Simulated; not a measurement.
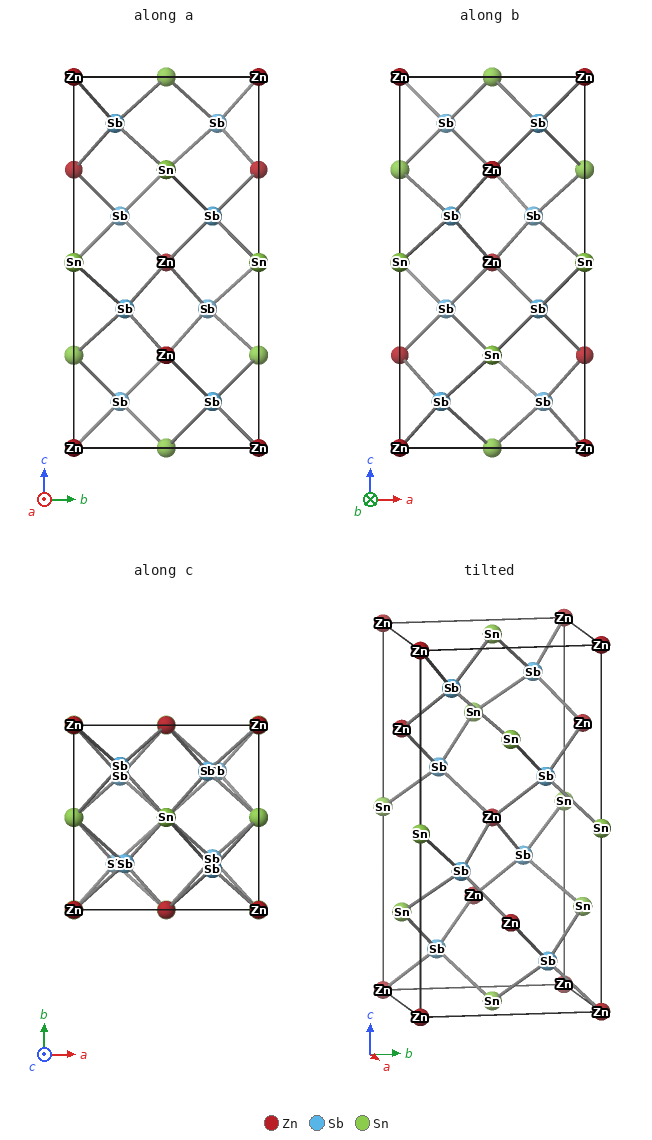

Ball-and-stick drawing of the structure, looking along the a axis, along the b axis, along the c axis and slightly off an axis. The wireframe shows the conventional unit cell.

Lattice parameters: a = 6.279 Å, b = 6.279 Å, c = 12.606 Å, α = 90.00°, β = 90.00°, γ = 90.00°. Put a along x and b in the xy plane.

> Give the structure in the form of a POSCAR file, with free fractional coordinates to two decimals.

```
Zn Sb Sn
1.0
     6.279    0.000    0.000
     0.000    6.279    0.000
     0.000    0.000   12.606
Zn Sb Sn
4 8 4
Direct
  0.00 0.00 0.00
  0.00 0.50 0.25
  0.50 0.50 0.50
  0.50 0.00 0.75
  0.22 0.25 0.1250
  0.25 0.72 0.3750
  0.78 0.75 0.1250
  0.75 0.28 0.3750
  0.72 0.75 0.6250
  0.75 0.22 0.8750
  0.28 0.25 0.6250
  0.25 0.78 0.8750
  0.50 0.50 0.00
  0.50 0.00 0.25
  0.00 0.00 0.50
  0.00 0.50 0.75
```

It derives from a structure type filled with these elements by a generator (whether the compound takes this form wasn't checked). Earlier steps of the study may have refined or changed the cell and positions. It was the input of a calculation with the program.

Time and hardware: the r2SCAN+rVV10 single point behind this (8 atoms in its input) took 45 s on 4 threads of Intel Xeon Platinum 8259CL (Skylake/Cascade Lake), with a peak memory of 1.8 GiB. The host was shared, so the time is rough. The program was a development build.
